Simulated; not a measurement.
System: a slab cut from LaMg₂ (slab content La₄Mg₈), space group Fd-3m (No. 227) (cell built by us, not taken from a database).

Structure:
```
CELL_PARAMETERS angstrom
0.00000 4.39350 4.39350
4.39350 0.00000 4.39350
4.39350 4.39350 0.00000
ATOMIC_POSITIONS crystal
La 0.75000 0.75000 0.75000
La 0.50000 0.50000 0.50000
Mg 0.12500 0.12500 0.12500
Mg 0.62500 0.12500 0.12500
Mg 0.12500 0.62500 0.12500
Mg 0.12500 0.12500 0.62500
```

Input of one of the runs behind the figure:
```
crystal:
  lattice:
    - [6.2133463723, 0.0, 0.0]
    - [-3.1066731861, 5.3809158009, 0.0]
    - [0.0, 0.0, 24.5122051295]
  atoms:
    - { symbol: Mg, position: [0.0, 0.0, 0.3059700243] }
    - { symbol: La, position: [0.3333333333, 0.6666666667, 0.3318406878] }
    - { symbol: Mg, position: [0.8333333333, 0.1666666667, 0.409452678] }
    - { symbol: Mg, position: [0.8333333333, 0.6666666667, 0.409452678] }
    - { symbol: Mg, position: [0.3333333333, 0.1666666667, 0.409452678] }
    - { symbol: La, position: [0.3333333333, 0.6666666667, 0.4870646683] }
    - { symbol: Mg, position: [0.6666666667, 0.3333333333, 0.5129353317] }
    - { symbol: La, position: [0.0, 0.0, 0.5388059951] }
    - { symbol: Mg, position: [0.5, 0.5, 0.6164179854] }
    - { symbol: Mg, position: [0.5, 0.0, 0.6164179854] }
    - { symbol: Mg, position: [0.0, 0.5, 0.6164179854] }
    - { symbol: La, position: [0.0, 0.0, 0.6940299757] }
basis:
  ecutwfc: 420
kpoints:
  mp_grid: { grid: [6, 6, 1] }
hamiltonian:
  xc: pbe
scf:
  occupations: { method: gaussian, width: 0.1 }
output:
  forces: true
  eigenvalues: true
  write_density: true
  write_potential: true
  elf: true
  volumetric_format: npy
relax:
  adjacent_minimum: "off"
  f_tol: 0.02
  max_steps: 60
efield:
  axis: 3
  dipole_correction: true
  ramp_width: 0.04
```

Run as:
```bash
dft run input.yaml --threads 4 --pin off --max-ram 10240MiB --backend cpu --events-out ev --progress --plain --runs-dir out
```

How it was computed, with an electronic-structure code: spacing and rumpling of the atomic planes of a slab cut from the relaxed bulk cell along the Miller plane (conventional indices), bottom to top, after all atoms relax, plane waves with PAW datasets, Γ-centred k mesh. Level: PBE, no spin polarisation.

- space group in which the indices count: 227
- Miller index h: 1
- Miller index k: 1
- Miller index l: 1
- top plane: La
- bottom plane: Mg
- planes: 8
- surface cell: (1, 1)
- slab thickness as cut: 9.51 Å
- vacuum: 15 Å
- surface area: 33.43 Å²
- surface a: 6.213 Å
- surface b: 6.213 Å
- surface angle: 120 °
- slab atoms: 12
- wave cutoff: 420 eV
- k mesh: 6×6×1
- occupations: Gaussian
- smearing width: 0.1 eV
- boundary: dipole corrected

Describe the result: the spacing change of each pair of planes. The cases: 1–2; 2–3; 3–4; 4–5; 5–6; 6–7; 7–8.

The least value, −0.364 Å, is that of 7–8, and the largest, 0.230 Å, that of 4–5.

```tsv
pair of planes	spacing change (Å)	spacing to next (Å)	content of the two planes
1–2	0.072	0.707	Mg and La
2–3	-0.162	1.741	La and Mg3
3–4	-0.236	1.667	Mg3 and La
4–5	0.230	0.864	La and Mg
5–6	0.142	0.776	Mg and La
6–7	-0.180	1.723	La and Mg3
7–8	-0.364	1.538	Mg3 and La
```

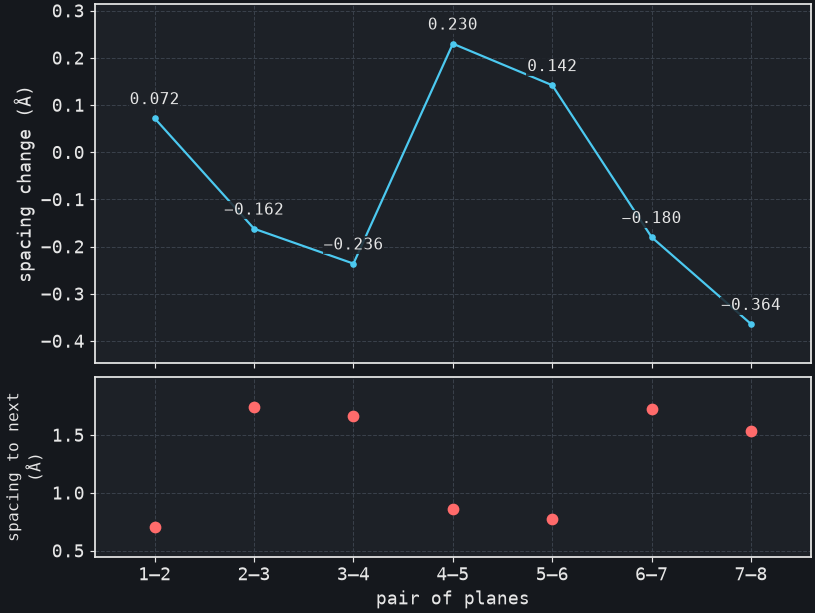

Caveats: f shell without a Hubbard U; k mesh lowers the symmetry in the bulk run; no spin-orbit coupling, which matters for these elements; xc potential rough in thin density.

Wall-clock times: PBE cell relaxation (6 atoms), 4.5 s; PBE single point (2 runs, 6 to 12 atoms), 6.2 to 12 s each; PBE relaxation (12 atoms), 51 s. They ran on 4 threads of Intel Xeon Platinum 8375C (Ice Lake). Each time covers all that its run computed. The hosts were shared, and the program was a development build.
